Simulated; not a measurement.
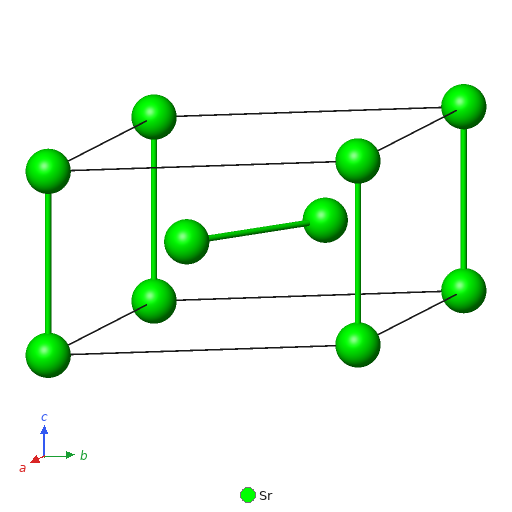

System: Sr, space group P6/mmm (No. 191). The picture shows the conventional cell.

The given structure:
```xyz
3
Lattice="6.5763 0.0000 0.0000 -3.2881 5.6952 0.0000 0.0000 0.0000 3.9080" Properties=species:S:1:pos:R:3 pbc="T T T"
Sr    0.0000    0.0000    0.0000
Sr    0.0000    3.7968    1.9540
Sr    3.2881    1.8984    1.9540
```

Computed with an electronic-structure code: plane-wave DFT, scalar-relativistic PAW made under PBE with cores redone for the functional, no dispersion; the given relaxed cell is scaled uniformly, energy at zero smearing counts from the unscaled cell, pressure at the given Fermi-Dirac smearing is positive in compression. Level: LDA, no spin polarisation.

wave cutoff 420 eV; smearing width 0.1 eV; k mesh 6×6×9.

V(given) is 48.79 Å³/atom.

Predict the energy change per atom against V/V(given). The V/V(given) takes the values 0.88, 0.92, 0.96, 1.00, 1.04, 1.08, 1.12.

A third-order Birch–Murnaghan fit gives V0 = 48.43 Å³/atom, B0 = 12.9 GPa and B′ = 3.8. The energy change per atom is 30.42 meV at V/V(given) 0.88 and 26.38 meV at 1.12; the lowest computed point is at V/V(given) 1.00 (0.00 meV).

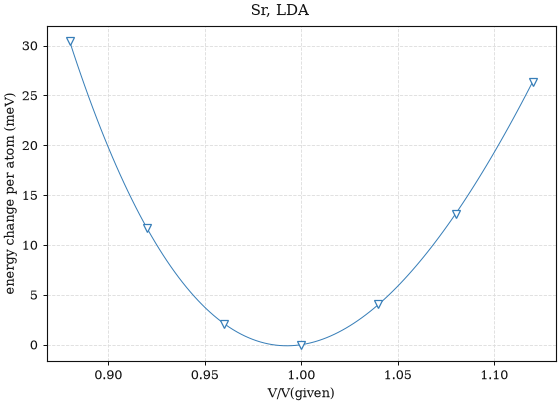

Time and hardware: 7 timed runs behind this (inputs of 3 atoms) took 2.7 to 4.9 s of wall time each (median 3.3 s), on 2 threads of Arm Neoverse V2. The hosts were shared with other jobs. The program was a development build.
